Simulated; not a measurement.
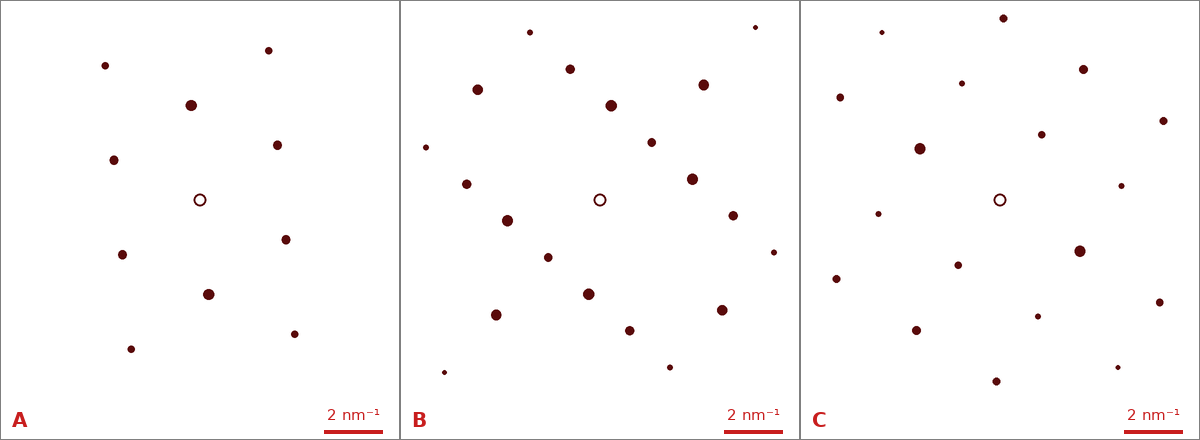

The patterns are kinematic simulations for 120 kV electrons (no multiple scattering; isotropic B = 0.5 Å²).

All three come from La, space group P6/mmm (No. 191), a = 6.02 Å, c = 3.69 Å (hexagonal axes). Structure: the input geometry of an electronic-structure calculation (not necessarily at equilibrium); the starting structure was generated, so it need not be a known form of this composition.

Q: Assign the zone axes [100], [210], [211] to A, B and C.

A: A is [211]: centred rectangular net of -1 1 1 at d = 3.01 Å and 0 -1 1 at d = 3.01 Å, at 60.0°. B is [100]: rectangular net of 0 1 0 (itself too weak to see) at d = 5.21 Å and 0 0 1 at d = 3.69 Å, at 90.0°. C is [210]: rectangular net of 0 0 1 at d = 3.69 Å and 1 -2 0 at d = 3.01 Å, at 90.0°.

The calculation behind this (3 atoms in its input) took 1.9 s of wall time on 2 threads (processor not recorded). The program was a development build.
